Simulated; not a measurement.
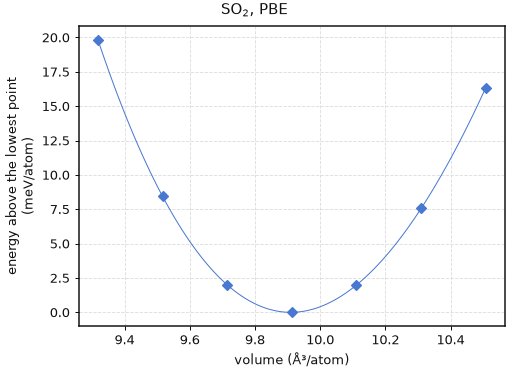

Plotted: energy above the lowest point against volume for SO₂, space group Fm-3m (No. 225) (one of a set of cubic test structures, which need not be the stable phase).

Computed with a development build: equation of state of a cubic crystal from periodic Kohn-Sham density functional theory without spin, third-order Birch-Murnaghan fit to the free energies; pressure corrected for the finite basis. Level: PBE.

structure type fluorite; atoms in cell 3; space group number 225; lattice centring face-centred primitive; k mesh 38×38×38; occupation method Fermi–Dirac; occupation width 0.06123 eV; wave cutoff 420 eV; datasets soft-1 PAW; density tolerance 1e−07 eV; bands 13; density cutoff ratio 4; search for lower states default.

From this curve and the settings, what does the calculation give for the pressure at the same points?

The pressure falls from 11.3 GPa at volume 9.32 Å³/atom to −8.3 GPa at 10.51 Å³/atom, and changes sign near 9.91 Å³/atom.

```
volume (Å³/atom)  pressure (GPa)
            9.32            11.3
            9.52             7.1
            9.71             3.3
            9.91            -0.1
           10.11            -3.1
           10.31            -5.8
           10.51            -8.3
```

Limits of the calculation: cubic model structure, not the ambient form.
